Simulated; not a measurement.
## NaGdS2: geometry relaxation (part 1 of 2)

- system: NaGdS2 (R-3m, 4 atoms in the cell)
- method: DFT PBE+U, scalar-relativistic, plane waves, PAW, Ueff = 7 eV on Gd f, spin-polarised

The structure was built on a prototype by a generator; it need not be a known phase.

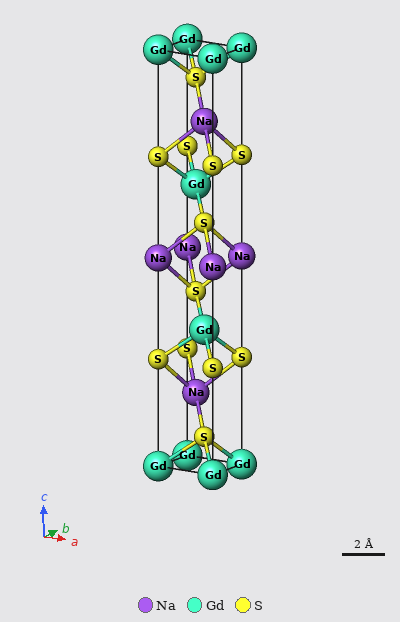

Figure 1. The starting structure (ball-and-stick view of the cell 3 times as large as that of the calculation, set on its symmetry axes, seen slightly off an axis). An atom can appear more than once, as a periodic image. Near neighbours in the periodic cell (some may lie outside the picture): Na has 6 S at 2.95 Å; Gd has 6 S at 2.79 Å; S has 3 Gd at 2.79 Å and 3 Na at 2.95 Å.

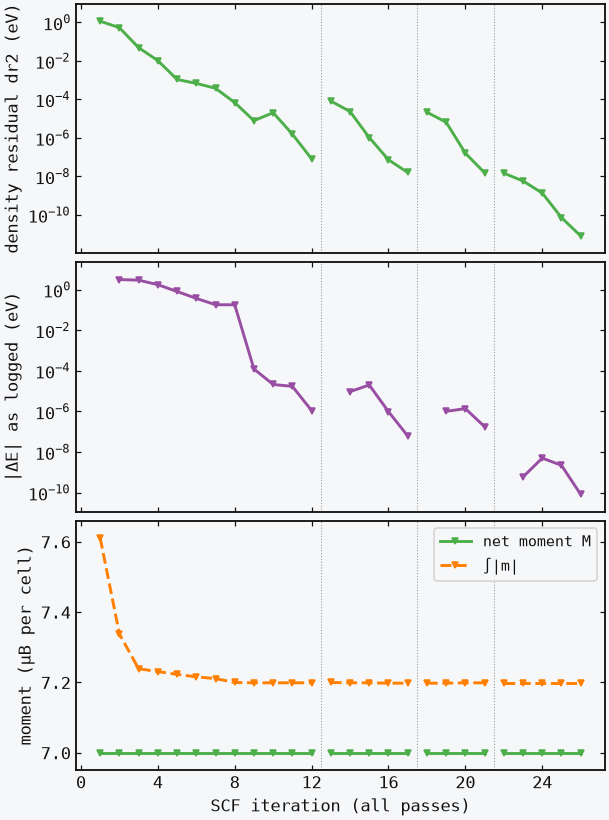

Figure 2. Convergence of the self-consistent field: density residual dr2, size of the energy change and magnetic moment against the SCF iteration. The dotted lines part the SCF passes of the relaxation: geometry steps, rejected trials and re-solves on a re-selected basis. The passes take 12, 5, 4 and 5 iterations. The net moment stays at 7.0 μB per cell.

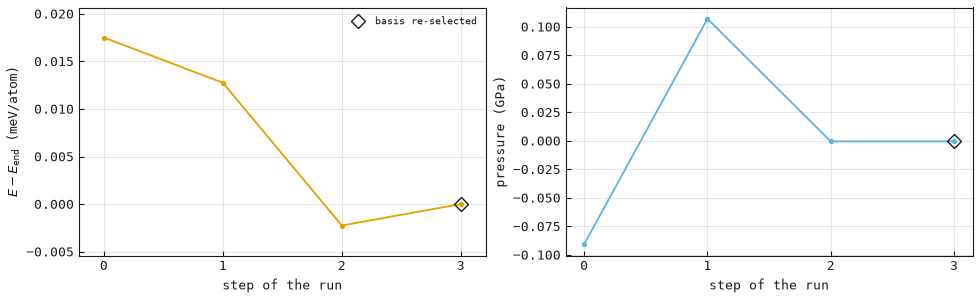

Figure 3. Progress of the relaxation, step by step (the first geometry is step 0 here and step 1 in the log). No atom moves by more than 0.005 Å relative to the cell. The volume changes by −0.1 %, with a = b 4.042 → 4.038 Å (−0.1 %), c 20.058 → 20.077 Å (+0.1 %). The space group stays R-3m (No. 166). The energy falls by next to nothing (0.0 meV per atom) in 2 geometry steps. Largest force component: 0.01 eV/Å at the start, 0.0035 eV/Å at the end. The pressure goes from −0.09 to 0.00 GPa. A last SCF at the same geometry on a re-selected plane-wave basis shifts the energy by +0.0 meV per atom.

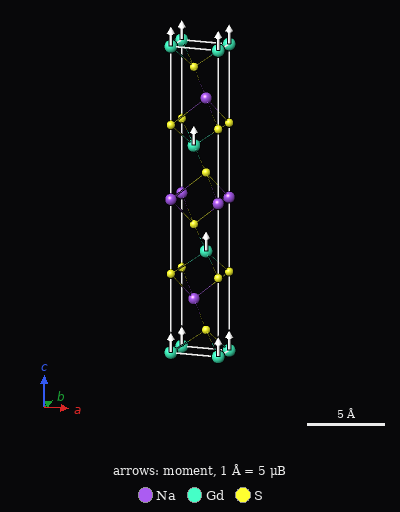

Figure 4. Magnetic moments of the sites as white arrows (ball-and-stick view of the cell 3 times as large as that of the calculation, set on its symmetry axes, seen slightly off an axis); small moments hardly show. The run is collinear, so the axis drawn is arbitrary. Site moments: Gd2 (6.99 μB). They are counted near the atoms and needn't add up to the moment of the cell. Atoms are counted from 1 in the order of the input.

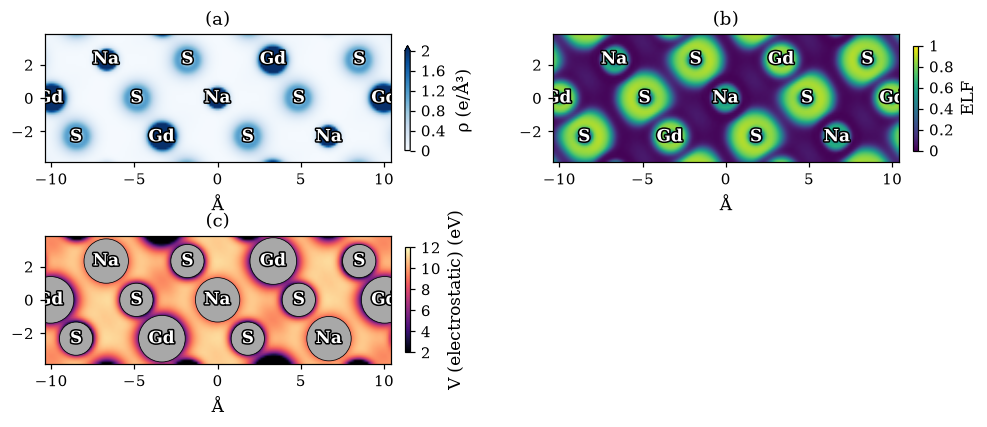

Figure 5. (a) valence electron density; (b) electron localisation function; (c) electrostatic potential (local pseudopotential plus Hartree) felt by an electron on the (110) plane of the conventional cell. Grey discs, where drawn, cover atomic cores. Atoms in the plane: Na, Gd and S. Gd–S (2.79 Å): the density is about 0.3 e/Å³ at the midpoint; the ELF is about 0.25 at the midpoint. Na–S (2.95 Å): ρ is about 0.12 e/Å³ halfway, with its minimum of 0.07 e/Å³ about 1.2 Å from Na; the ELF is about 0.45 at the midpoint, as expected for ionic bonding with no shared pair. Away from the nuclei the density in this plane falls to 0.02 e/Å³ at its lowest. The strong features right at Na and Gd lie inside the PAW spheres (semicore, d or f shells) and say nothing about bonding. Outside the cores the potential energy rises away from the atoms and is highest about 1.8 Å from the nearest atoms; outside the discs it spans about 9 eV, and its zero is arbitrary. The fields are those of the smooth PAW valence density.

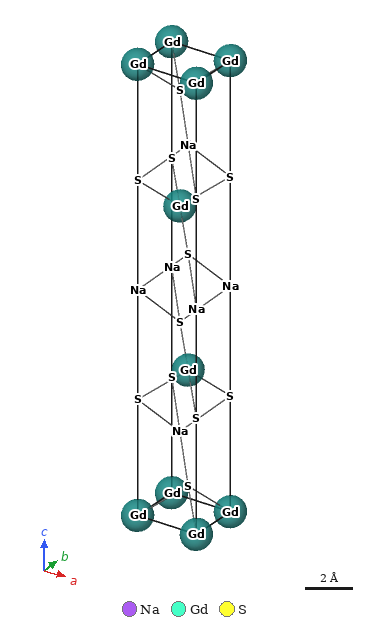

Figure 6. Isosurfaces of the spin density at +1 (teal) and −1 e/Å³ (pink), seen slightly off an axis. Sticks mark near contacts. The outline is the cell set on symmetry axes. The cell of the calculation (4 atoms) carries 7.0 μB net. Only one sign reaches the isovalue.

The input and output of the run follow.

**The input**
```yaml
crystal:
  lattice:
    - [2.0209968089, 1.1668230516, 6.686018772]
    - [-2.0209968089, 1.1668230516, 6.686018772]
    - [0.0, -2.3336461033, 6.686018772]
  atoms:
    - { symbol: Na, position: [0.5, 0.5, 0.5] }
    - { symbol: Gd, position: [0.0, 0.0, 0.0], spin: 7.69 }
    - { symbol: S, position: [0.2569919278, 0.2569919278, 0.2569919278] }
    - { symbol: S, position: [0.7430080722, 0.7430080722, 0.7430080722] }
basis:
  ecutwfc: 420
kpoints:
  mp_grid: { grid: [9, 9, 9] }
hamiltonian:
  xc: pbe
  hubbard: { sites: [{ species: Gd, l: f, u_eff: 7.0 }] }
scf:
  occupations: { method: gaussian, width: 0.02 }
  lower_state_search: "off"
output:
  forces: true
  stress: true
  eigenvalues: true
  populations: true
  hubbard: { sites: [{ species: Gd, l: f }] }
  write_density: true
  write_potential: true
  elf: true
  volumetric_format: npy
magnetization:
  spin_polarized: true
relax:
  adjacent_minimum: "off"
  f_tol: 0.005
  max_steps: 80
  cell: { stress_tol: 0.05 }
```

Command:
```bash
dft run input.yaml --threads 8 --pin off --max-ram 14336MiB --backend cpu --events-out ev --progress --plain --runs-dir out
```

**What the program printed**
```
basis.fft_grid_basis auto: the FFT boxes are laid along the combinations [[1, -1, 0], [0, 1, 0], [0, -1, 1]] of the cell's own vectors, 4.042, 7.082 and 4.042 Å long. The dense box has 30×48×30 points. Along the cell's own vectors, as sized, it would have 48×48×48, 2.56 times as many. Of the 12 symmetry operations that the crystal satisfies within crystal.symmetry.tolerance (time reversal apart; of a slab, those that keep its plane) the dense box along the cell's own vectors carries 12, and the one as laid loses 8 of those. basis.fft_grid_basis: typed keeps the cell's own vectors: state it where this run's energies or levels are differenced outside the engine with another run's, or held beside a run that keeps those vectors. Those combinations have planes normal to reciprocal vector 3, as the cell's own vectors have. Each planar average written beside output.write_density, output.write_potential has a row for each plane of the box: 30. The volumetric files lie along those combinations, not along the cell's own vectors: a cube or XSF file states them, and fields.json those of NumPy files.
Na: projections on atomic orbitals take those of the free atom [He] 2s2 2p6 3s1, of charge +0.00 (hamiltonian.pseudopotentials.projection_atoms); the dataset's partial waves leave at most 1.8e-8 of an orbital's norm unspanned inside its sphere
Gd: projections on atomic orbitals take those of the free atom [Kr 4d10] 4f7 5s2 5p6 5d1 6s2, of charge +0.00 (hamiltonian.pseudopotentials.projection_atoms); the dataset's partial waves leave at most 2.5e-4 of an orbital's norm unspanned inside its sphere
S: projections on atomic orbitals take those of the free atom [Ne] 3s2 3p4, of charge +0.00 (hamiltonian.pseudopotentials.projection_atoms); the dataset's partial waves leave at most 1.6e-7 of an orbital's norm unspanned inside its sphere
Engine: dft, aarch64-unknown-linux-gnu
Pseudopotentials: kind: paw
Pseudopotential: Na, paw, valence charge 9, recommended cutoff 420 eV (normal), Na.paw
Pseudopotential: Gd, paw, valence charge 18, recommended cutoff 420 eV (normal), Gd.paw
Pseudopotential: S, paw, valence charge 6, recommended cutoff 420 eV (normal), S.paw
Functional definition: PBE
  parameter kappa = 0.804
  parameter beta = 0.06672455060314922
  exchange = pbe_x(kappa = kappa, mu = beta*pi^2/3)
  correlation = pbe_c(beta = beta)
Crystal: 4 atoms, lattice volume = 94.600 Å³
Basis set: ecut = 420 eV, 1865 PW (Γ), FFT grids on a1−a2, a2, −a2+a3, exchange–correlation on 60×96×60 points (8 copies of the dense FFT grid, shifted against one another)
Bands: 29, of which v1, the nominal top of the filled ones, is band 20 counted from 1 (19 counted from 0)
Symmetry: 12 space group operations
Space group: R-3m (ITA 166), of the structure as read, at distance tolerance 4.6e-5 Å
Magnetic group: BNS 166.97 (UNI 1327), of the structure as read, at distance tolerance 4.6e-5 Å
k-points: 85 of 729
Non-local potential: Na, projectors of the file, l = 0: 3, l = 1: 2, l = 2: 1
Non-local potential: Gd, projectors of the file, l = 0: 3, l = 1: 2, l = 2: 2, l = 3: 3
Non-local potential: S, projectors of the file, l = 0: 2, l = 1: 2, l = 2: 2
PAW form: soft (Blöchl's): semilocal exchange-correlation on the pseudo side does not see the compensation charge
PAW one-centre angular grid: Na, 110 points (default); XC on 64 Gauss nodes
PAW one-centre angular grid: Gd, 590 points (default); XC on 64 Gauss nodes
PAW one-centre angular grid: S, 110 points (default); XC on 64 Gauss nodes
Initial density: superposition of atomic densities (chi_scale 0.1, normalization cell, long waves kept (reshape's long-wave potential 0.01 eV rms))
Starting moments: Σ|m| = 7.69 μB on 1 of 4 sites
Initial wavefunctions: pseudopotential atomic-orbital guess
Functional: x = pbe(κ = 0.804, μ = 0.2195149727645171), c = pbe(β = 0.06672455060314922)
iter 1 solved again at ethr=2.98e-3 eV; its pass at ethr=3.10e-3 eV (dr2=1.16e0 eV) is discarded
SCF iter   1: F=—  HF=-12626.825576 eV  |F-HF|=—  |Δ(HF+E_count)|=         —  Δρ=1.57e-1 (↑1.40e-1 ↓1.57e-1)  dr2=1.16e0  dr2_m=1.89e1  M=7.000 μB ∫|m|=7.611 μB  β_m=1.00  ethr=2.98e-3  ⟨swp⟩=1.0  Hψ=29346  notcnv=0
preconditioner: auto → Resta (q_TF=auto, 2.354 Å⁻¹)  ε∞=4.2  [insulator: Δε(μ)=1.551 eV  Ē_g=10.907 eV  σ=0.020 eV  W_gap=1.00  n_scr=22 (ndim 8)  ℏωp=19.5 eV  f_vac=0.000  D(μ)=0.00/eV (n_scr^D=0)  ε∞_Penn≈4.2]
spin=Collinear: Resta preconditioning applied to the charge; magnetization (m = ρ↑ − ρ↓) channel mixes plain (no charge-response kernel on spin).
SCF iter   2: F=—  HF=-12623.686451 eV  |F-HF|=—  |Δ(HF+E_count)|=    3.14e0  Δρ=1.96e-2 (↑1.32e-2 ↓1.96e-2)  dr2=5.34e-1  dr2_m=1.04e-1  M=7.000 μB ∫|m|=7.338 μB  β_m=1.00  ethr=2.98e-3  ⟨swp⟩=2.6  Hψ=10755  notcnv=0  defer=5
SCF iter   3: F=—  HF=-12626.639316 eV  |F-HF|=—  |Δ(HF+E_count)|=    2.95e0  Δρ=3.84e-3 (↑3.84e-3 ↓3.30e-3)  dr2=4.87e-2  dr2_m=7.77e-4  M=7.000 μB ∫|m|=7.239 μB  β_m=0.30  ethr=1.37e-3  ⟨swp⟩=2.8  Hψ=11531  notcnv=0  defer=141
SCF iter   4: F=—  HF=-12628.401341 eV  |F-HF|=—  |Δ(HF+E_count)|=    1.76e0  Δρ=2.68e-3 (↑2.68e-3 ↓2.21e-3)  dr2=1.04e-2  dr2_m=3.02e-3  M=7.000 μB ∫|m|=7.231 μB  β_m=0.30  ethr=1.25e-4  ⟨swp⟩=2.9  Hψ=10815  notcnv=0  defer=157
SCF iter   5: F=—  HF=-12629.214214 eV  |F-HF|=—  |Δ(HF+E_count)|=   8.13e-1  Δρ=2.00e-3 (↑1.87e-3 ↓2.00e-3)  dr2=1.09e-3  dr2_m=2.63e-3  M=7.000 μB ∫|m|=7.223 μB  β_m=0.30  ethr=2.67e-5  ⟨swp⟩=2.5  Hψ=10332  notcnv=0  defer=163
SCF iter   6: F=—  HF=-12629.586675 eV  |F-HF|=—  |Δ(HF+E_count)|=   3.72e-1  Δρ=1.98e-3 (↑1.27e-3 ↓1.98e-3)  dr2=6.78e-4  dr2_m=2.12e-3  M=7.000 μB ∫|m|=7.216 μB  β_m=0.30  ethr=2.79e-6  ⟨swp⟩=2.5  Hψ=10124  notcnv=0  defer=160
Mixer restart at iter 6: flushing history
spin-set hold released at iteration 6 (site moments contracting): the magnetisation degrees of freedom join the quasi-Newton model from the next iteration; the mixer history was flushed
SCF iter   7: F=—  HF=-12629.768006 eV  |F-HF|=—  |Δ(HF+E_count)|=   1.81e-1  Δρ=1.77e-3 (↑1.20e-3 ↓1.77e-3)  dr2=3.79e-4  dr2_m=1.81e-3  M=7.000 μB ∫|m|=7.211 μB  β_m=0.65  ethr=1.74e-6  ⟨swp⟩=2.5  Hψ=10450  notcnv=0  defer=163
SCF iter   8: F=—  HF=-12629.948249 eV  |F-HF|=—  |Δ(HF+E_count)|=   1.80e-1  Δρ=6.88e-4 (↑6.88e-4 ↓4.12e-4)  dr2=6.85e-5  dr2_m=2.60e-4  M=7.000 μB ∫|m|=7.200 μB  β_m=0.80  ethr=9.71e-7  ⟨swp⟩=3.1  Hψ=11748  notcnv=0  defer=163
SCF iter   9: F=—  HF=-12629.948374 eV  |F-HF|=—  |Δ(HF+E_count)|=   1.24e-4  Δρ=1.46e-4 (↑8.41e-5 ↓1.46e-4)  dr2=7.86e-6  dr2_m=1.09e-5  M=7.000 μB ∫|m|=7.199 μB  β_m=0.89  ethr=1.76e-7  ⟨swp⟩=2.0  Hψ=8527  notcnv=0  defer=163
SCF iter  10: F=—  HF=-12629.948395 eV  |F-HF|=—  |Δ(HF+E_count)|=   2.13e-5  Δρ=1.25e-4 (↑1.25e-4 ↓2.45e-5)  dr2=2.04e-5  dr2_m=2.44e-6  M=7.000 μB ∫|m|=7.199 μB  β_m=0.70  ethr=2.01e-8  ⟨swp⟩=2.6  Hψ=9679  notcnv=0  defer=163
SCF iter  11: F=—  HF=-12629.948378 eV  |F-HF|=—  |Δ(HF+E_count)|=   1.72e-5  Δρ=3.48e-5 (↑3.48e-5 ↓7.81e-6)  dr2=1.56e-6  dr2_m=2.00e-7  M=7.000 μB ∫|m|=7.199 μB  β_m=0.85  ethr=2.01e-8  ⟨swp⟩=2.0  Hψ=8709  notcnv=0  defer=163
SCF iter  12: F=-12629.948377 eV  HF=-12629.948377 eV  |F-HF|=4.21e-8  |Δ(HF+E_count)|=   1.11e-6  Δρ=5.24e-6 (↑5.24e-6 ↓2.60e-6)  dr2=8.13e-8  dr2_m=3.81e-9  M=7.000 μB ∫|m|=7.199 μB  ethr=2.56e-10  ⟨swp⟩=11.3  Hψ=36093  notcnv=0
SCF 1 converged in 12 iterations: F = -12629.948377 eV  dr2 = 8.13e-8
  greatest PAW one-centre occupation: 0.999 electrons in one spin orbital (limit 2), on the Na atom at site 0 (counted from 0), in its partial waves of l = 0
relax step   1: F+E_penalty+E_count = -12629.94837653 eV  Δ(F+E_penalty+E_count) = +0.000e0 eV  max|allowed force component| = 1.023e-2 eV/Å  Δτ_max = 0.0000 Å  P = -0.091 GPa  Ω = 94.600 Å³  (12 SCF iters, dr2 threshold 1.00e-7 eV, accepted)
Crystal: 4 atoms, lattice volume = 94.382 Å³
Initial density: handed on by an earlier stage of this run
Starting moments: Σ|m| = 7.69 μB on 1 of 4 sites; this step starts from the density that it was given
Initial wavefunctions: those handed on with the density
iter 1 solved again at ethr=2.14e-7 eV; its pass at ethr=3.10e-3 eV (dr2=8.34e-5 eV) is discarded
```

Time and hardware: the PBE+U cell relaxation behind this (4 atoms in its input) needed 15 s (wall time) on 8 threads of Arm Neoverse V2, with a peak memory of 0.89 GiB. The host was shared, and the program was a development build.
